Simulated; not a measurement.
A series of calculations on Ba8Li8F23

Part 1: Relaxation

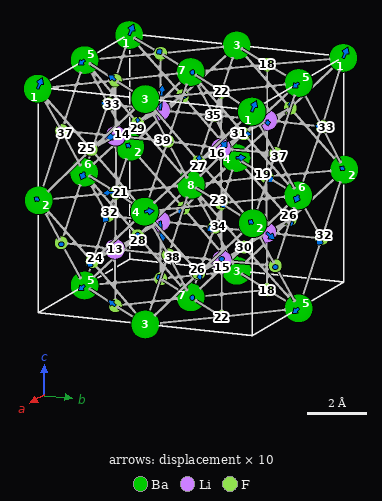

This is a relaxation of a defect cell of composition Ba$_{8}$Li$_{8}$F$_{23}$. The starting structure is drawn; blue arrows show the displacements, magnified 10 times.

A ball-and-stick model of the cell of the calculation, seen slightly off an axis.

All numbers below come from DFT, PBEsol, PAW, plane waves. Settings: plane-wave cutoff 420 eV; k-point mesh 1 × 1 × 1; mesh shifted by (0.25, 0.25, 0.25); collinear spin; atoms relaxed in a fixed cell; force threshold 0.03 eV/Å; at most 80 steps.

Atoms of which element are displaced furthest, and by how much?

Lithium: up to 0.092 Å, against 0.050 Å for fluorine.

What did the optimiser do to the structure, and how much energy did it gain?

The largest move is that of a Li atom, 0.092 Å along [−1 0 3]. By element the largest moves are Li 0.092 Å, F 0.050 Å, Ba 0.048 Å. The cell doesn't change. Some distances before and after: F–Li 2.016 → 1.923 Å, Ba–Li 3.382 → 3.470 Å, Ba–Li 3.490 → 3.403 Å, Ba–Li 3.403 → 3.471 Å. Among the angles between lasting bonds that change: Ba–F–Li 92.8° → 89.2°, F–Li–F 179.8° → 176.8°, F–Li–F 88.6° → 91.6°. The energy falls by 96.1 meV per cell of the calculation in 2 geometry steps. The largest force component goes from 0.29 to 0.0088 eV/Å. Cost: 2.8 s on 1 × NVIDIA GB200 with 8 threads of Arm Neoverse-V2, peak memory 1.7 GiB.

Limits of the set-up: the periodic images lie only 7.9 Å apart, so the values are limited by the cell's size.

Part 2: Relaxation

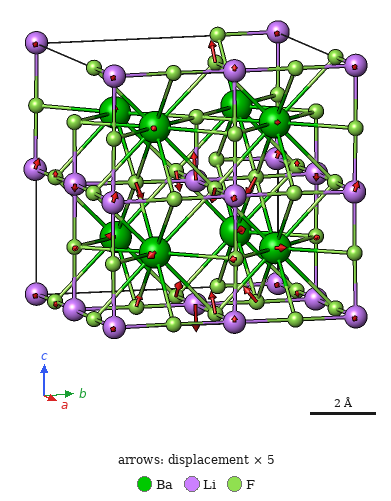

This is a relaxation of a defect cell of composition Ba₈Li₈F₂₃ (cell charge +1). The starting structure is drawn; red arrows show the displacements, magnified 5 times.

The picture is a ball-and-stick view of the cell of the calculation (origin shifted), seen slightly off an axis.

All numbers below come from DFT, PBEsol, PAW, plane waves. (plane-wave cutoff 420 eV; k-point mesh 1 × 1 × 1; mesh shifted by (0.25, 0.25, 0.25); no spin polarisation; atoms relaxed in a fixed cell; force threshold 0.03 eV/Å; at most 80 steps)

Question: What happened in the run?

Answer: After 5 geometry steps the energy has fallen by 0.926 eV per cell of the calculation. Largest force component: 1.4 eV/Å at the start, 0.0053 eV/Å at the end. The largest move is that of a Li atom, 0.19 Å roughly along +c. By element the largest moves are Li 0.19 Å, F 0.15 Å, Ba 0.10 Å. The cell stays as it was. Some distances before and after: Ba–Li 3.382 → 3.585 Å, F–Li 2.016 → 1.826 Å, Ba–Li 3.403 → 3.586 Å, Ba–Li 3.426 → 3.584 Å. Bond angles that change, for instance: F–Li–F 179.8° → 163.5°, F–Li–F 178.4° → 163.5°, F–Li–F 177.2° → 163.5°. Cost: 2.9 s on 1 × NVIDIA GB200 with 8 threads of Arm Neoverse-V2, peak memory 1.6 GiB.

Limits of the set-up: the periodic images lie only 7.9 Å apart, so the values are limited by the cell's size; the cell is charged, on a uniform background, and energies carry no finite-size correction.

Part 3: Defect

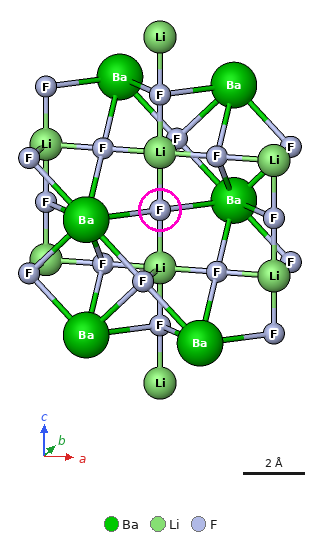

Perfect BaLiF3. Style: ball-and-stick. Shown: the atoms within 6.0 Å of one point, in a slice 3.4 Å thick across the line of sight, slightly off an axis.

Method: DFT, PBEsol, PAW, plane waves. Settings: plane-wave cutoff 420 eV; k-point mesh 1 × 1 × 1; mesh shifted by (0.25, 0.25, 0.25); collinear spin. Fermi-Dirac smearing of 0.01 eV. The axes drawn are those of the host's conventional cell.

A fluorine atom is taken out (a vacancy) at the ringed place, in charge state 0. The supercell has 40 sites, and the atoms are relaxed at the host's cell.

Q: Predict the relaxed surroundings of the defect.

A: Around the empty F site the host had 2 Li at 1.98 Å; after relaxation the nearest atoms are 2 Li at 2.03 to 2.04 Å. Of the host's atoms, a lithium atom moves furthest from its site, by 0.06 Å. The cell's net moment is 1.00 μB.

The relaxed defect, seen from the same direction:

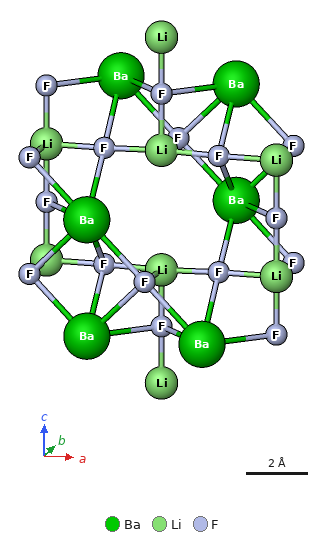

Limits of the set-up: the periodic images lie only 7.9 Å apart, so the values are limited by the cell's size.
